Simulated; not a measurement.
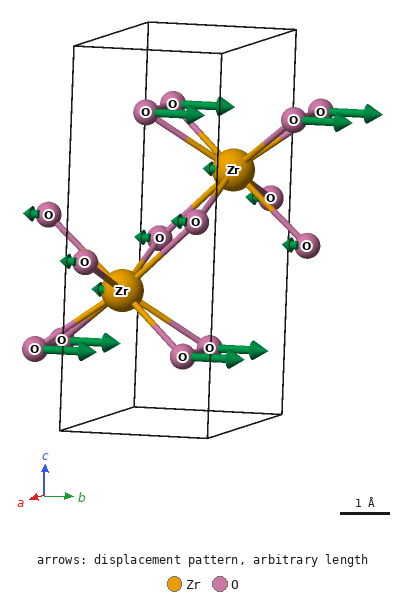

One vibrational mode of crystalline ZrO$_{3}$ (a generated structure) at the zone centre. Displacements are drawn as green arrows; their common scale and sign are arbitrary. The picture is a ball-and-stick view of the cell of the calculation, seen slightly off an axis.

All numbers below come from DFT PBE, scalar-relativistic, plane waves, PAW.

The input:
```yaml
crystal:
  lattice:
    - [4.1157807878, 0.0, 0.0411929009]
    - [0.0, 3.2614877156, 0.0]
    - [-0.8692156911, 0.0, 7.8514959127]
  atoms:
    - { symbol: Zr, position: [0.2783272068, 0.75, 0.647796317] }
    - { symbol: Zr, position: [0.7216727932, 0.25, 0.352203683] }
    - { symbol: O, position: [0.8734257475, 0.75, 0.1999433735] }
    - { symbol: O, position: [0.1265742525, 0.25, 0.8000566265] }
    - { symbol: O, position: [0.2420522278, 0.25, 0.4582092614] }
    - { symbol: O, position: [0.7579477722, 0.75, 0.5417907386] }
    - { symbol: O, position: [0.4882117743, 0.25, 0.8005097998] }
    - { symbol: O, position: [0.5117882257, 0.75, 0.1994902002] }
basis:
  ecutwfc: 420
kpoints:
  mp_grid: { grid: [6, 8, 4] }
hamiltonian:
  xc: pbe
scf:
  occupations: { method: fixed }
output:
  eigenvalues: true
phonons:
  method: dfpt
  dielectric: true
  rigid_motions: translations
  eigenvectors: true
```

Run as
```bash
dft run input.yaml --threads 4 --pin off --max-ram 12288MiB --backend cpu --events-out ev --progress --plain --runs-dir out
```

Frequencies are those without the non-analytic (LO–TO) term.

Describe the mode and give its frequency.

Answer. This is the A_u mode at 375 cm⁻¹, optical level 10 of 20, counted from below (close levels taken together), infrared-active by symmetry. All motion is along b; the kinetic energy is shared as O 81 %, Zr 19 %. Its infrared intensity is 25 (D/Å)²/amu.

The PBE phonon run behind this needed 85 s (wall time) on 4 threads of AMD EPYC 9R45 (Zen 5), with a peak memory of 2 GiB. The host was shared, so the time is rough. The program was a development build.
